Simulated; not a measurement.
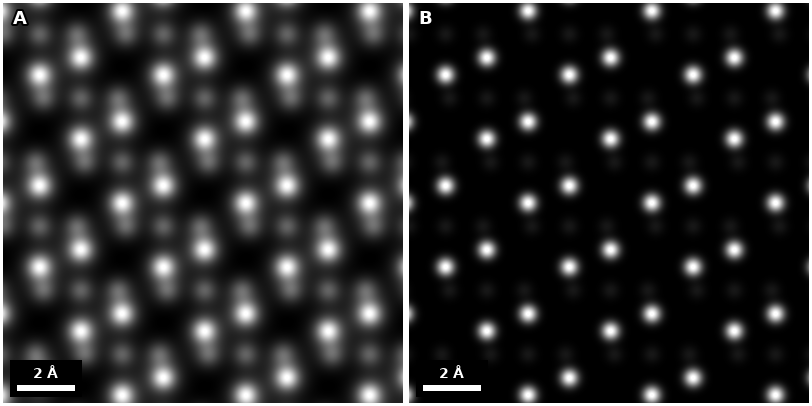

Two simulated images of the same area of Ga2O3 (R-3c, No. 167) along [100], with a probe of 0.50 Å. One is incoherent Z contrast (Z^1.8 per atom), the other the projected potential of neutral atoms blurred by the probe (iDPC-like, thin sample). Brightness is counted from the darkest point of the image. Atomic positions: the end point of a relaxation with the program, DFT, PBEsol, plane waves, PAW; the starting structure was generated, so it need not be a known form of this composition.

Which panel is which, and how can one tell?

B is the Z-contrast image and A the potential image. The columns of 1 O per repeat reach about 9 % of the brightest peak (1 Ga) in B but about 42 % in A, mainly since the potential grows much more slowly with atomic number.

The PBEsol relaxation behind this (20 atoms in its input) took 3.4 min on one NVIDIA H100 GPU, with 2 threads of AMD EPYC 7R13 (Zen 3). The host was shared with other jobs. The program was a development build.
